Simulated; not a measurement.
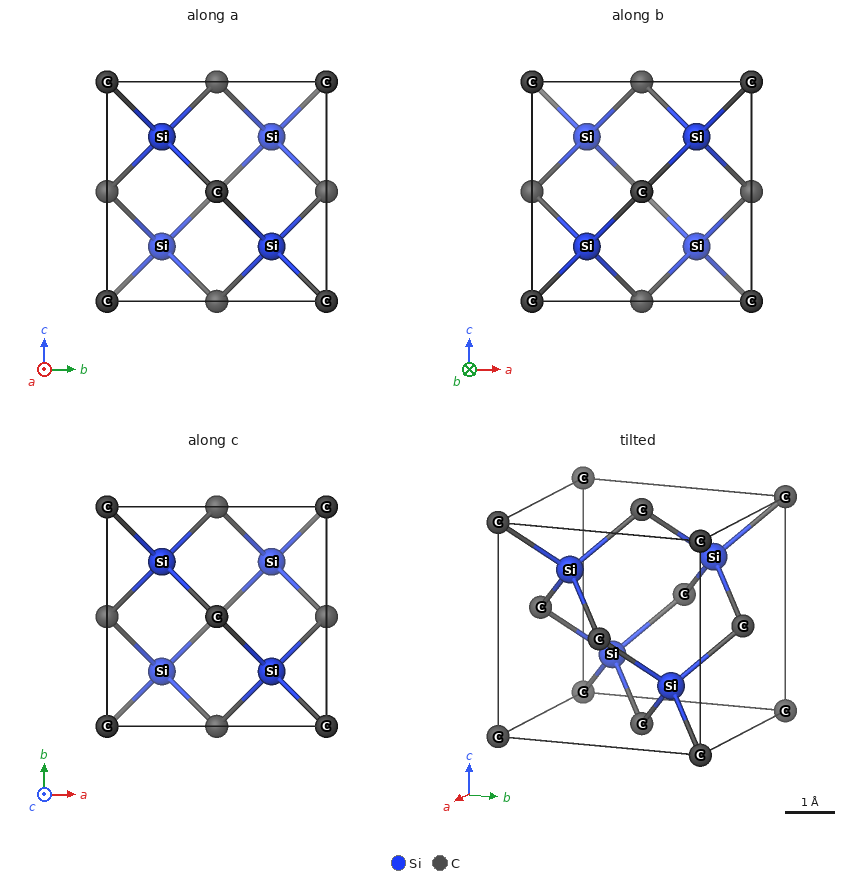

The structure above is drawn in ball-and-stick style and viewed along the a axis, along the b axis, along the c axis and slightly off an axis. The frame is the conventional unit cell; atoms at its boundary are shown with their periodic copies.

Lattice parameters: a = 4.521 Å, b = 4.521 Å, c = 4.521 Å, α = 90.00°, β = 90.00°, γ = 90.00°.

Give the structure in the form of a table of Wyckoff sites.

Answer. Space group F-43m (No. 216).
```tsv
atom	site	x	y	z
Si	4c	0.2500	0.7500	0.7500
C	4a	0.0000	0.0000	0.0000
```

The structure was taken from a structure based on an entry of the Crystallography Open Database. The cell was then strained or its atoms displaced on purpose. It was run through an electronic-structure code as a DFT input.

At this level of theory the run's own cell isn't at rest (stretched, at -17 GPa), so its distances can differ from those at equilibrium, the more so the softer the solid.

Run time: the PBE single point behind this (2 atoms in its input) took 2 s on one thread of Arm Neoverse N1, with a peak memory of 0.26 GiB. The host was shared with other jobs. The program was a development build.
